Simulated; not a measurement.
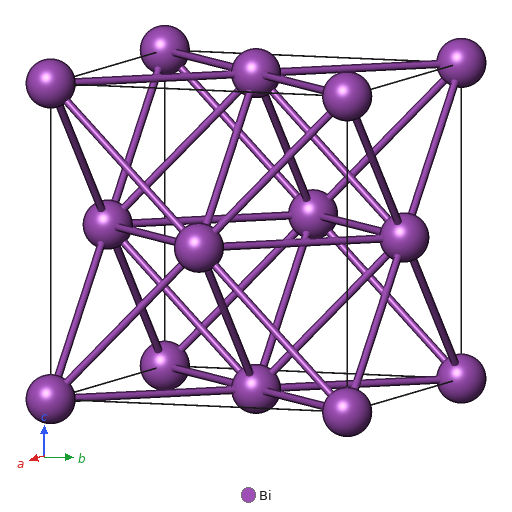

System: Bi, space group Fm-3m (No. 225). The picture shows the conventional cell.

Starting cell:
```
Bi
1.0
     0.00000    2.51465    2.51465
     2.51465    0.00000    2.51465
     2.51465    2.51465    0.00000
Bi
1
Direct
  0.00000 0.00000 0.00000
```

Computed with an electronic-structure code: periodic Kohn-Sham DFT of a crystal at fixed atoms, scaled to the stated factor times the given cell; pressure positive in compression, energy less spherical unpolarised free atoms. Level: PBE, no spin-orbit coupling.

```csv
setting,value
method,all-electron LAPW
relativity,scalar
k mesh,16×16×16
occupations,Fermi–Dirac
smearing width,0.05 eV
basis error target,0.5 (meV/atom)
nucleus,Gaussian
```

V(given) is 31.80 Å³/atom.

What does the calculation give for the energy less free atoms and pressure against V/V(given)? The V/V(given) takes the values 0.950, 0.975, 1.000, 1.025, 1.050.

A third-order Birch–Murnaghan fit gives V0 = 31.81 Å³/atom, B0 = 51.2 GPa and B′ = 4.0. The energy less free atoms is −3.6758 eV/atom at V/V(given) 0.950 and −3.6782 eV/atom at 1.050; the lowest computed point is at V/V(given) 1.000 (−3.6898 eV/atom). The pressure falls from 2.961 GPa at V/V(given) 0.950 to −2.247 GPa at 1.050, and changes sign near 1.000.

| V/V(given) | energy less free atoms (eV/atom) | pressure (GPa) |
| --- | --- | --- |
| 0.950 | −3.6758 | 2.961 |
| 0.975 | −3.6864 | 1.383 |
| 1.000 | −3.6898 | 0.009 |
| 1.025 | −3.6868 | −1.195 |
| 1.050 | −3.6782 | −2.247 |

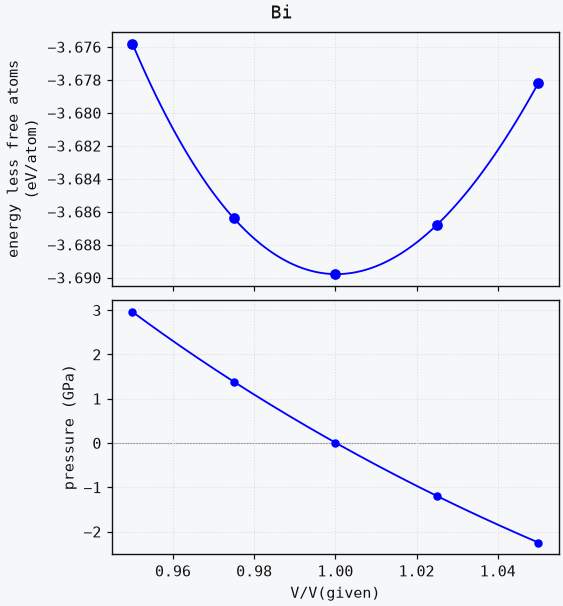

Caveats: no spin-orbit coupling on heavy atoms.

Cost: 5 timed runs behind this took 13 to 15 s of wall time each (median 14 s), on one thread (processor not recorded). The program was a development build.
